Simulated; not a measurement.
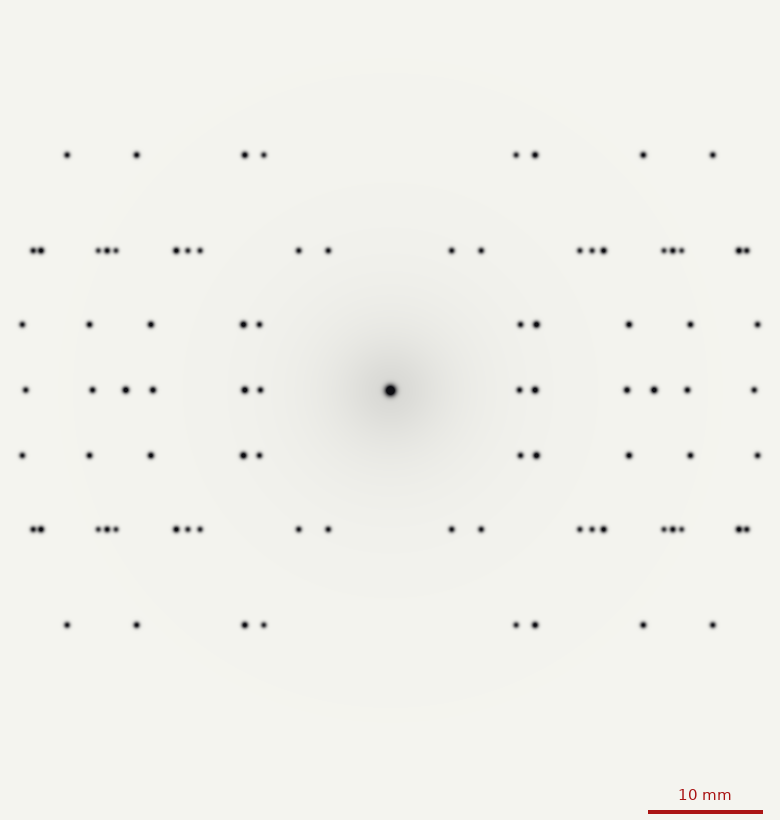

Simulated X-ray rotation photograph: Cu Kα radiation (λ = 1.5418 Å), cylindrical film of radius 30.0 mm unrolled, rotation axis vertical and normal to the beam, kinematic intensities without Lorentz or polarisation factors, the film spanning ±63° about the beam; spots down to d = 1.48 Å.

**What lattice repeat along the rotation axis do the layer lines give?**

The first layer line lies 5.8 mm from the equator, so tan ν = 0.193, sin ν = 0.190 and the period is λ/sin ν = 8.12 Å. Further lines follow at 12.3, 20.8 mm.

The crystal is Ba, space group Pm-3n (No. 223), a = 8.118 Å. Structure: the geometry relaxed with DFT, r2SCAN, plane waves (500 eV) with PAW, scalar-relativistic; the starting structure was generated, so it need not be a known form of this composition.

**About which axis was it rotated?**

About [001] (or an equivalent direction), whose length in the conventional cell is 8.118 Å.

The r2SCAN relaxation behind this (8 atoms in its input) needed 2.8 min on 2 threads (processor not recorded). The program was a development build.
